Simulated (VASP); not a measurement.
System: GaAs.

```yaml
crystal:
  lattice:
    - [3.81708, 0.00000, 0.00000]
    - [0.00000, 3.81708, 0.00000]
    - [0.00000, 0.00000, 6.81541]
  atoms:
    - { symbol: Ga, position: [0.50000, 0.00000, 0.00000] }
    - { symbol: Ga, position: [0.00000, 0.50000, 0.50000] }
    - { symbol: As, position: [0.00000, 0.00000, 0.25000] }
    - { symbol: As, position: [0.00000, 0.00000, 0.75000] }
```

Space group P4₂/mmc; a generated structure, not necessarily the stable one.

The calculation used Kohn-Sham DFT of a periodic cell, PBE, VASP PAW PBE potentials, recommended (VASP 6.6.1).

Question: What can the converged valence pseudo-density and electron localisation function tell about the bonding?

Answer: Ga–As (2.56 Å): the density is about 0.39 e/Å³ at the midpoint; the ELF is about 0.70 at the midpoint.

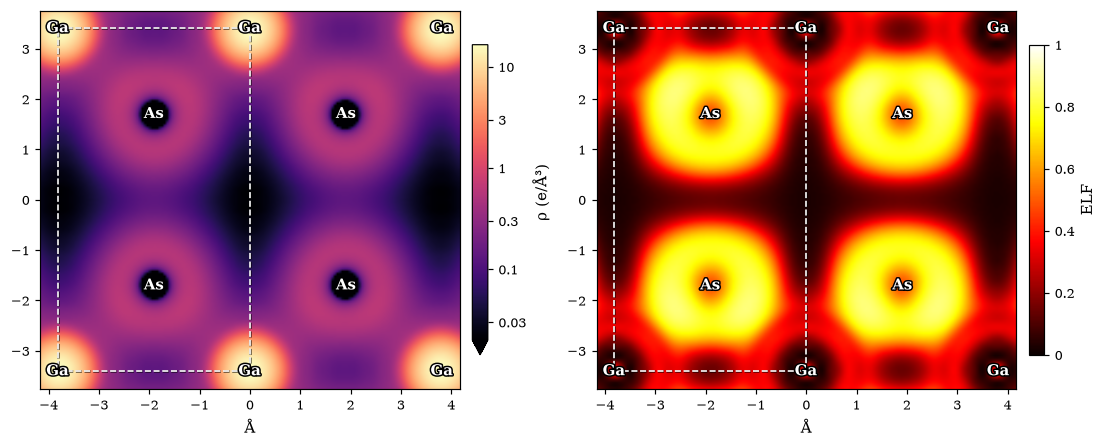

Computed valence pseudo-density and electron localisation function on the (010) plane of the conventional cell, in this order. 

In a PAW calculation such maps are meaningful between the atoms, not at the nuclei.

Run time: the PBE single point behind this (4 atoms in its input) took 3.2 min of wall time on one MPI rank of Intel Xeon Platinum 8559C (Emerald Rapids). Launch command: `mpirun -np 1 vasp_std > vasp.out`. The host was shared with other jobs, which can slow a run.
